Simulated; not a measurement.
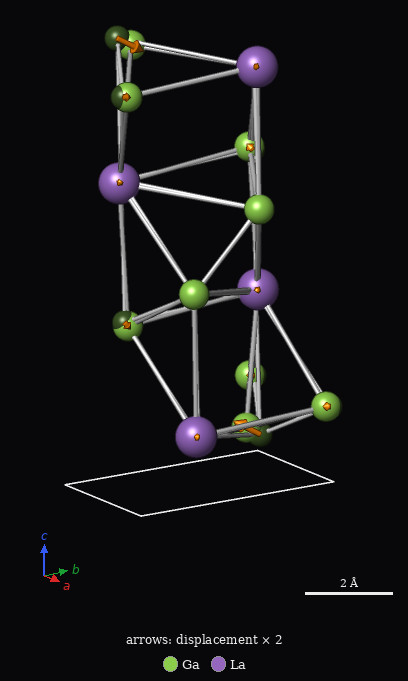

A relaxation of a slab of composition LaGa$_{2}$ (cut from the P6/mmm phase). The starting structure is drawn faded, the final one solid; orange arrows show the displacements, magnified 2 times.

A ball-and-stick model of the cell of the calculation, outlined in the plane, without the vacuum, seen slightly off an axis.

The slab is the (1 0 1) face of LaGa2.

These are results of DFT PBE, scalar-relativistic, plane waves, PAW, not measurements.

The input:
```yaml
crystal:
  lattice:
    - [4.3323827868, 0.0, 0.0]
    - [-2.1661913934, 5.8282810844, 0.0]
    - [0.0, 0.0, 24.5704358003]
  atoms:
    - { symbol: Ga, position: [0.4226723055, 0.845344611, 0.3052448911] }
    - { symbol: La, position: [0.7072067666, 0.4144135332, 0.324720402] }
    - { symbol: Ga, position: [0.9917412277, 0.9834824555, 0.3441959129] }
    - { symbol: Ga, position: [0.1298790721, 0.2597581443, 0.4220979564] }
    - { symbol: La, position: [0.4144135332, 0.8288270665, 0.4415734673] }
    - { symbol: Ga, position: [0.6989479944, 0.3978959887, 0.4610489782] }
    - { symbol: Ga, position: [0.8370858388, 0.6741716775, 0.5389510218] }
    - { symbol: La, position: [0.1216202999, 0.2432405997, 0.5584265327] }
    - { symbol: Ga, position: [0.406154761, 0.812309522, 0.5779020436] }
    - { symbol: Ga, position: [0.5442926054, 0.0885852108, 0.6558040871] }
    - { symbol: La, position: [0.8288270665, 0.657654133, 0.675279598] }
    - { symbol: Ga, position: [0.1133615276, 0.2267230552, 0.6947551089] }
basis:
  ecutwfc: 420
kpoints:
  mp_grid: { grid: [9, 6, 1] }
hamiltonian:
  xc: pbe
scf:
  occupations: { method: gaussian, width: 0.1 }
output:
  forces: true
  eigenvalues: true
  write_density: true
  write_potential: true
  elf: true
  volumetric_format: npy
relax:
  adjacent_minimum: "off"
  f_tol: 0.02
  max_steps: 60
efield:
  axis: 3
  dipole_correction: true
  ramp_width: 0.04
```

Run as
```bash
dft run input.yaml --threads 2 --pin off --max-ram 5632MiB --backend cpu --events-out ev --progress --plain --runs-dir out
```

Question: Which element moves most?

Answer: Gallium: up to 0.39 Å, against 0.08 Å for lanthanum.

Question: What did the optimiser do to the structure, and how much energy did it gain?

Answer: The largest moves relative to the layer's centre, 0.39 Å, are those of Ga1 and Ga12. Ga1 goes at 62° to the normal (+c side). By element the largest moves are Ga 0.39 Å, La 0.08 Å. The cell stays as it was. Near-neighbour distances that change, for instance: Ga1–La2 3.351 → 3.613 Å, Ga1–La2 (another image) 3.351 → 3.125 Å, Ga1–La5 3.351 → 3.239 Å, Ga9–La11 3.351 → 3.246 Å. Among the angles between lasting bonds that change: Ga10–Ga12–La11 138.3° → 149.2°, La8–Ga12–La11 80.5° → 88.0°, Ga10–Ga12–La11 68.1° → 63.9°. Over 5 geometry steps the energy falls by 0.259 eV per cell of the calculation. Largest force component: 0.63 eV/Å at the start, 0.0063 eV/Å at the end. The run took 15 min on 2 threads of Arm Neoverse V1, with other jobs on the host, peak memory 1.7 GiB.
